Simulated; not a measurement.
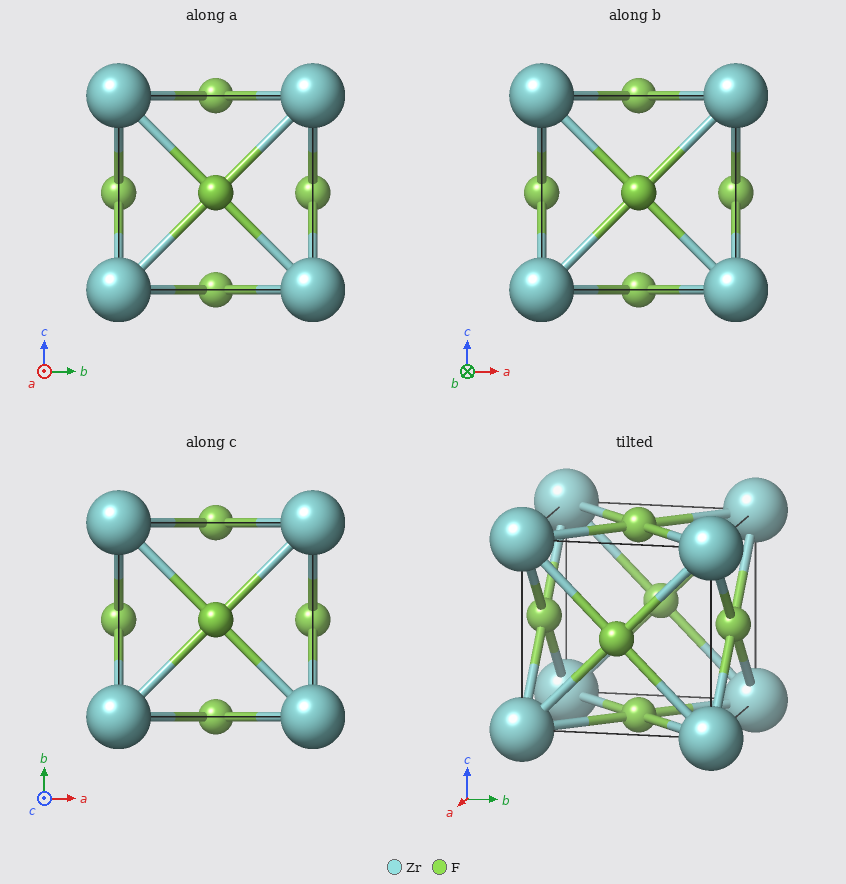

Shown here is a ball-and-stick view of the crystal, taken along the a axis, along the b axis, along the c axis and slightly off an axis. The edges of the conventional unit cell are marked.

Lattice parameters: a = 3.437 Å, b = 3.437 Å, c = 3.437 Å, α = 90.00°, β = 90.00°, γ = 90.00°. Put a along x and b in the xy plane.

Q: From the views, write a POSCAR file.

A:
```
Zr F
1.0
     3.437    0.000    0.000
     0.000    3.437    0.000
     0.000    0.000    3.437
Zr F
1 3
Direct
  0.0000 0.0000 0.0000
  0.0000 0.5000 0.5000
  0.5000 0.0000 0.5000
  0.5000 0.5000 0.0000
```

Starting structure: a structure type filled with these elements by a generator (whether the compound takes this form wasn't checked). Earlier steps of the study may have refined or changed the cell and positions. A calculation with the program used it as input.

The PBE single point behind this (4 atoms in its input) took 1.6 s of wall time on one thread of AMD EPYC 9R45 (Zen 5), with a peak memory of 0.37 GiB. The host was shared with other jobs. The program was a development build.
